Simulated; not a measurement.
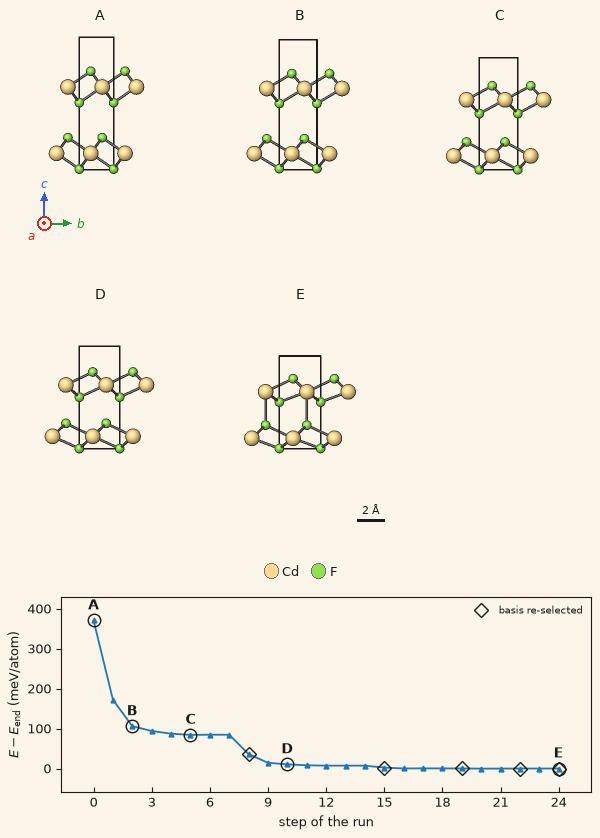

Frames of a relaxation of crystalline CdF2 (built on the SnS2-186 type type), marked on the history of the run. The picture is a ball-and-stick view of the cell of the calculation, seen along the a axis.

Level of theory: DFT, PBEsol, plane waves, PAW.

Input
```yaml
crystal:
  lattice:
    - [3.0036553, 0.0, 0.0]
    - [-1.50182765, 2.6012418, 0.0]
    - [0.0, 0.0, 10.08256047]
  atoms:
    - { symbol: Cd, position: [0.33333333, 0.66666667, 0.62501007] }
    - { symbol: Cd, position: [0.66666667, 0.33333333, 0.12501007] }
    - { symbol: F, position: [0.66666667, 0.33333333, 0.74340412] }
    - { symbol: F, position: [0.33333333, 0.66666667, 0.24340412] }
    - { symbol: F, position: [0.0, 0.0, 0.00658781] }
    - { symbol: F, position: [0.0, 0.0, 0.50658781] }
kpoints:
  mp_grid: { grid: [9, 9, 2] }
hamiltonian:
  xc: pbesol
scf:
  occupations: { method: fermi_dirac, width: 0.03 }
relax:
  f_tol: 0.01
  cell: {}
  max_steps: 120
```

Launched with:
```bash
dft run input.yaml --threads 2 --pin off --max-ram 2211MiB --backend cpu --events-out ev --progress --plain --runs-dir out
```

What happens along the run?

The largest moves relative to the cell, 0.086 Å, are those of F3 and F4. F4 goes along +c. By element the largest moves are F 0.086 Å, Cd 0.072 Å. The drawn cell changes as follows: a = b 3.004 → 3.620 Å (+20.5 %), c 10.083 → 7.057 Å (−30.0 %); the volume changes by +1.7 %. Among the contacts that change: Cd1–F4 3.848 → 2.535 Å, Cd1–F3 2.105 → 2.314 Å, Cd1–F6 2.105 → 2.230 Å. Bond angles that change, for instance: F6–Cd1–F6 91.0° → 108.5°, Cd1–F6–Cd1 91.0° → 108.5°, F3–Cd1–F6 89.0° → 74.1°. The space group stays P6_3mc (No. 186). After 19 accepted moves (24 points after the start) the energy has fallen by 371 meV per atom. Largest force component: 1.6 eV/Å at the start, 0.00021 eV/Å at the end. The pressure goes from 29.21 to −0.01 GPa. The SCF was repeated 5 times at an unchanged geometry on a basis and grid sized afresh for the cell, which shifted the energy by 48.4 meV per atom at most. Cost: 2.8 min on 2 threads of Intel(R) Xeon(R) Processor @ 2.50GHz (Skylake/Cascade Lake), on a shared host, peak memory 0.4 GiB. Energy changes below include the shifts from bases selected anew. From step 0 to 2: F atoms move most (0.04 Å), volume +18.2 %, energy −265 meV per atom. From step 2 to 5: F atoms move most (0.08 Å), volume −9.6 %, energy −21.6 meV per atom. From step 5 to 10: F atoms move most (0.02 Å), energy −73.8 meV per atom. From step 10 to 24: Cd atoms move most (0.06 Å), volume −4.9 %, energy −10.5 meV per atom.

| step | E − E(0), meV/atom | largest force component, eV/Å | pressure, GPa | volume, Å³/atom | note |
| --- | --- | --- | --- | --- | --- |
| 0 | 0.00 | 1.5887 | 29.21 | 13.130 |  |
| 1 | -198.79 | 0.2280 | 9.90 | 14.475 |  |
| 2 | -264.78 | 0.0887 | 0.87 | 15.519 |  |
| 3 | -276.68 | 0.1008 | -1.27 | 15.268 |  |
| 4 | -283.40 | 0.0591 | -0.73 | 14.599 |  |
| 5 | -286.36 | 0.0440 | 0.21 | 14.035 |  |
| 6 | -285.94 | 0.0277 | -0.03 | 14.167 |  |
| 7 | -286.03 | 0.0035 | -0.02 | 14.147 |  |
| 8 | -334.45 | 0.0063 | 4.45 | 14.147 | same geometry, new basis |
| 9 | -356.29 | 0.0727 | 1.72 | 14.165 |  |
| 10 | -360.11 | 0.0660 | -0.30 | 14.044 |  |
| 11 | -362.47 | 0.0795 | -0.01 | 13.638 |  |
| 12 | -363.37 | 0.0608 | 0.23 | 13.384 |  |
| 13 | -363.38 | 0.0109 | -0.06 | 13.484 |  |
| 14 | -363.39 | 0.0015 | 0.02 | 13.484 |  |
| 15 | -368.31 | 0.0034 | 0.82 | 13.484 | same geometry, new basis |
| 16 | -370.47 | 0.0053 | 0.32 | 13.361 |  |
| 17 | -370.20 | 0.0071 | -0.16 | 13.437 |  |
| 18 | -370.31 | 0.0004 | 0.01 | 13.414 |  |
| 19 | -370.40 | 0.0010 | 0.01 | 13.414 | same geometry, new basis |
| 20 | -370.84 | 0.0071 | 0.04 | 13.344 |  |
| 21 | -370.75 | 0.0002 | 0.00 | 13.367 |  |
| 22 | -370.58 | 0.0001 | -0.02 | 13.367 | same geometry, new basis |
| 23 | -370.66 | 0.0003 | 0.00 | 13.352 |  |
| 24 | -370.56 | 0.0002 | -0.01 | 13.352 | same geometry, new basis |
